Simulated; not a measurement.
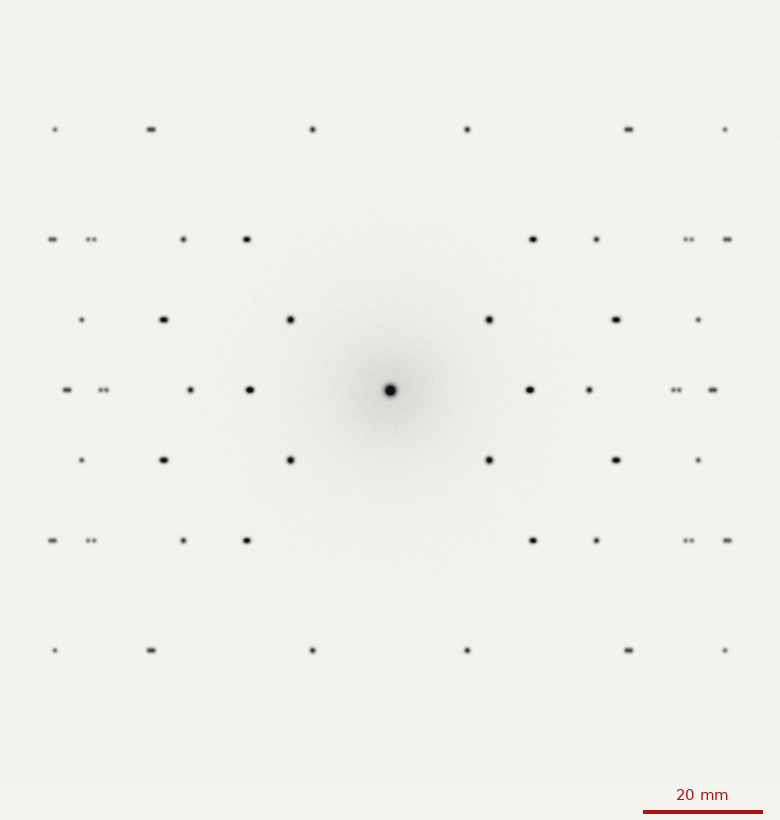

Simulated X-ray rotation photograph: Mo Kα radiation (λ = 0.7107 Å), cylindrical film of radius 57.3 mm unrolled, rotation axis vertical and normal to the beam, kinematic intensities without Lorentz or polarisation factors, the film spanning ±63° about the beam; spots down to d = 0.67 Å.

Question: What lattice repeat along the rotation axis do the layer lines give?

Answer: The first layer line lies 11.9 mm from the equator, so tan ν = 0.207, sin ν = 0.203 and the period is λ/sin ν = 3.50 Å. Further lines follow at 25.5, 44.0 mm.

The crystal is Mn, space group I4/mmm (No. 139), a = 2.47 Å, c = 3.44 Å. Structure: the end point of a relaxation with DFT, PBEsol, plane waves (420 eV) with PAW, scalar-relativistic; the starting structure was generated, so it need not be a known form of this composition.

Question: About which axis was it rotated?

Answer: About [110] (or an equivalent direction), whose length in the conventional cell is 3.500 Å. The period alone comes close to that of [001] as well.

The PBEsol relaxation behind this (2 atoms in its input) took 57 s (wall time) on 2 threads of Intel Xeon Platinum 8259CL (Skylake/Cascade Lake). The host was shared, and the program was a development build.
